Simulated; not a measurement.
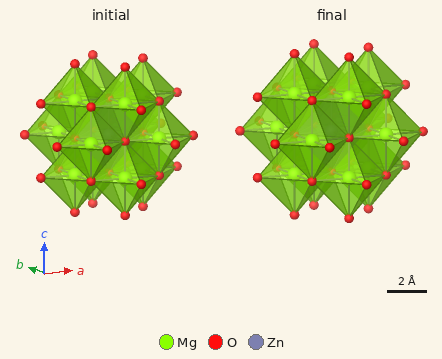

The structure of crystalline Mg$_{3}$ZnO$_{4}$ (a generated structure, set up in Pm-3m) before (left) and after (right) a relaxation, at one scale.

A polyhedral model of the cell of the calculation, seen from a free direction.

The calculation used an electronic-structure code, DFT, PBE, plane waves, PAW.

The input:
```yaml
crystal:
  lattice:
    - [3.934283, 0.0, 0.0]
    - [0.0, 3.934283, 0.0]
    - [0.0, 0.0, 3.934283]
  atoms:
    - { symbol: Mg, position: [0.5, 0.0, 0.0] }
    - { symbol: O, position: [0.0, 0.5, 0.5] }
    - { symbol: Mg, position: [0.0, 0.5, 0.0] }
    - { symbol: O, position: [0.5, 0.0, 0.5] }
    - { symbol: Mg, position: [0.0, 0.0, 0.5] }
    - { symbol: O, position: [0.5, 0.5, 0.0] }
    - { symbol: Zn, position: [0.5, 0.5, 0.5] }
    - { symbol: O, position: [0.0, 0.0, 0.0] }
kpoints:
  mp_grid: { grid: [6, 6, 6] }
hamiltonian:
  xc: pbe
scf:
  occupations: { method: fermi_dirac, width: 0.02 }
relax:
  f_tol: 0.005
  cell: {}
```

Run as
```bash
dft run input.yaml --threads 2 --pin off --max-ram 29491MiB --backend cpu --events-out ev --progress --plain --runs-dir out
```

**Describe what moved and what it gained.**

The atoms keep their places relative to the cell (all moves are under 0.005 Å). The drawn cell changes as follows: a = b = c 3.934 → 4.275 Å (+8.7 %); the volume changes by +28.3 %. Among the contacts that change: Mg1–Mg3 2.782 → 3.023 Å, Mg1–O4 1.967 → 2.138 Å, O2–Zn7 1.967 → 2.138 Å. The space group stays Pm-3m (No. 221). After 7 accepted moves (10 points after the start) the energy has fallen by 351 meV per atom. All forces vanish by symmetry, so only the cell relaxes. Pressure: 64.78 GPa at the start and 0.00 GPa at the end. At 3 points the geometry stayed and the basis and grid were re-selected for the new cell (energy shift of 29.1 meV per atom at most each time).

Run time: the PBE relaxation behind this (8 atoms in its input) took 12 s of wall time on 2 threads of AMD EPYC 7R13 (Zen 3), with a peak memory of 0.41 GiB. The host was shared, so the time is rough. The program was a development build.
